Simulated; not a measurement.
System: zincblende GaAs, space group F-43m, 2 atoms in the primitive cell, relaxed with r2SCAN.

```
Ga As
1.0
     0.00000    2.83309    2.83309
     2.83309    0.00000    2.83309
     2.83309    2.83309    0.00000
Ga As
1 1
Direct
  0.00000 0.00000 0.00000
  0.25000 0.25000 0.25000
```

Method: PBE, built-in PAW set, no spin polarisation, no spin-orbit coupling, 8×8×8 k mesh, 420 eV cutoff.

Predict the main features of the band structure. The path is Γ–X–U|K–Γ–L–W–X.

The material is gapped. The gap along this path is 0.47 eV and direct: both edges lie at Γ. Three bands meet at the valence-band top at Γ: it is triply degenerate (spin aside). The direct gaps are 4.13 eV at X, 0.47 eV at Γ and 2.12 eV at L.

Spin-orbit coupling is left out, which matters for As. LDA, GGA and most meta-GGA functionals understate gaps.

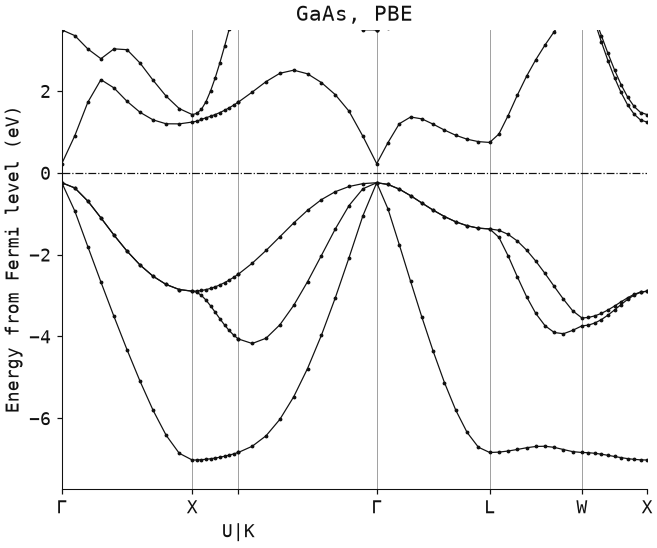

Band structure. Energies are counted from the Fermi level.

Cost: the PBE band structure behind this (2 atoms in its input) took 1.5 s (wall time) on 4 threads of Arm Neoverse V1, with a peak memory of 0.34 GiB. The host was shared with other jobs. The program was a development build.
